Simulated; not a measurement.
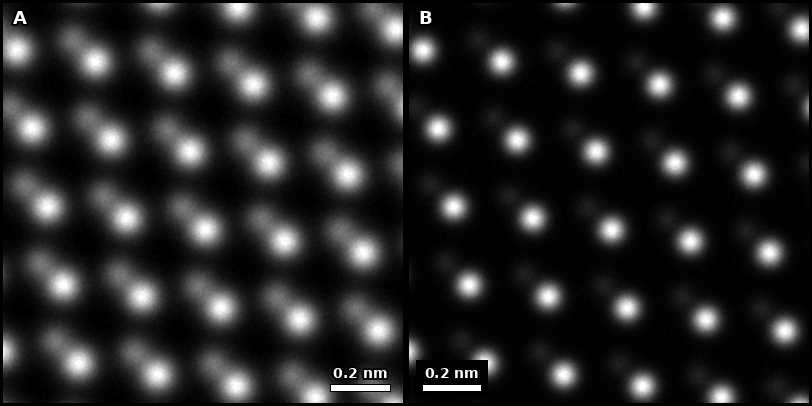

Two simulated images of the same area of CuO (F-43m, No. 216) along [110], with a probe of 0.70 Å. One is incoherent Z contrast (Z^1.7 per atom), the other the projected potential of neutral atoms blurred by the probe (iDPC-like, thin sample). Brightness is counted from the darkest point of the image. Shot noise was added. Structure: the end point of a relaxation with DFT, PAW plane waves, pbe+U, spin-orbit; the starting structure was generated, so it need not be a known form of this composition.

Which panel is which, and how can one tell?

Answer. B is the Z-contrast image and A the potential image. The columns of 1 O per repeat reach about 12 % of the brightest peak (1 Cu) in B but about 45 % in A, mainly since the potential grows much more slowly with atomic number.

Timing: the run behind this (2 atoms in its input) took 4.8 min of wall time on 2 threads of AMD EPYC 7R43 (Zen 3), with a peak memory of 0.76 GiB. The host was shared, so the time is rough. The program was a development build.
